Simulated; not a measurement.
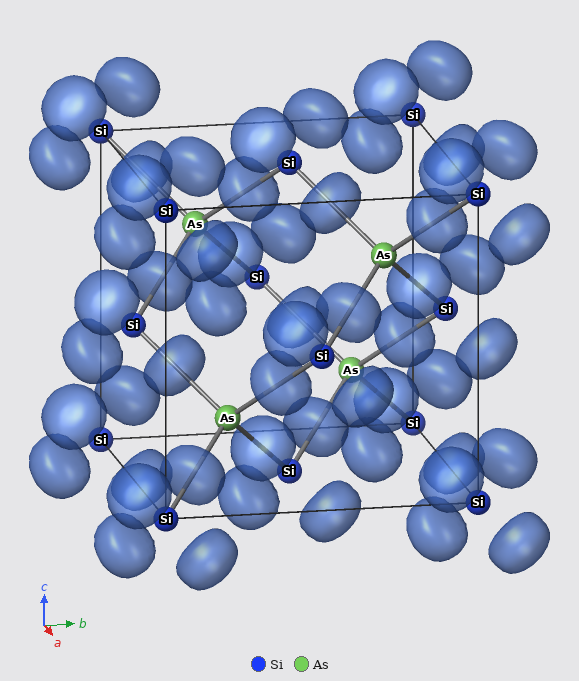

*SiAs. Isosurface of the ELF at 0.75 (blue), seen slightly off an axis. Core shells are left out. Sticks mark near contacts.*

Space group F-43m; built by placing these elements on a known structure type; computed pressure about 13 GPa in this cell; computed without spin polarisation.

Theory: DFT, PAW plane waves, r2SCAN.

Identify the bonds, lone pairs and shells in this picture.

Answer. The surface consists of 16 regions between bonded As–Si atoms, counted in one cell of 8 atoms. Any copies at cell faces, edges or corners count once. Along the contacts the grid gives the following. Si–As (2.31 Å): the ELF peaks at about 0.90 between the atoms.

Timing: the run behind this (2 atoms in its input) needed 48 s (wall time) on one thread (processor not recorded). The program was a development build.
